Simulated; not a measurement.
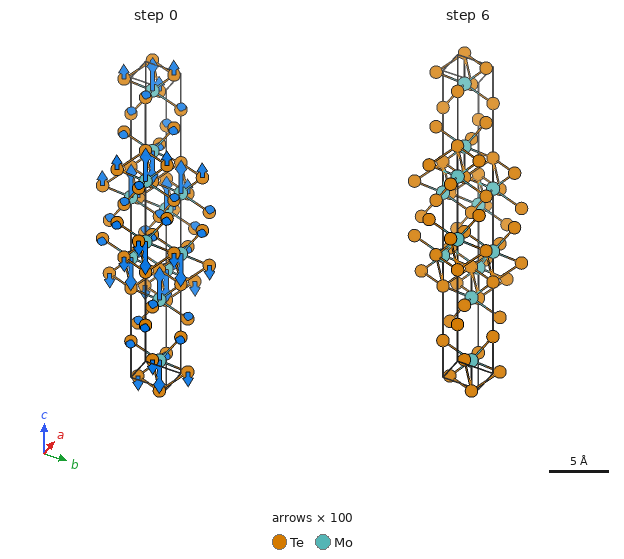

The structure of crystalline Te2Mo (built on the K2O-12 type type) before (left) and after (right) a relaxation, at one scale. The blue arrows give the displacements (the part carried along by the change of the cell is left out), 100 times their true length.

The picture is a ball-and-stick view of the conventional cell (3 times the calculation's cell), seen from a free direction. Lengths and directions refer to the drawn axes.

The calculation used an electronic-structure code, DFT, r2SCAN+rVV10, plane waves, PAW. Set-up: plane-wave cutoff 500 eV; k-point mesh 6 × 6 × 4; occupations fermi dirac; smearing width 0.03 eV; no spin polarisation; cell and atoms relaxed; force threshold 0.01 eV/Å; at most 120 steps.

What changed between the two?

Over 5 accepted moves (6 points after the start) the energy falls by 4.9 meV per atom. Largest force component: 0.21 eV/Å at the start, 0.0053 eV/Å at the end. The pressure goes from 1.97 to 0.01 GPa. At 1 point the geometry stayed and the basis and grid were re-selected for the new cell (energy shift of 0.2 meV per atom at most each time). The largest moves relative to the cell, 0.031 Å, are those of Mo atoms. By element the largest moves are Mo 0.031 Å, Te 0.014 Å. Cell: a = b 4.388 → 4.401 Å (+0.3 %), c 27.243 → 27.869 Å (+2.3 %). Volume +2.8 %. Near-neighbour distances that change, for instance: Mo–Te 2.949 → 2.984 Å, Mo–Te 2.938 → 2.971 Å, Mo–Te 2.756 → 2.775 Å, Te–Te 3.195 → 3.211 Å. The space group stays C2/m (No. 12).

Cost: the r2SCAN+rVV10 relaxation behind this (6 atoms in its input) took 1.9 min (wall time) on 2 threads of AMD EPYC 7R13 (Zen 3), with a peak memory of 1.3 GiB. Command: `dft run input.yaml --threads 2 --pin off --max-ram 20275MiB --backend cpu --events-out ev --progress --plain --runs-dir out`. The host was shared, and the program was a development build.
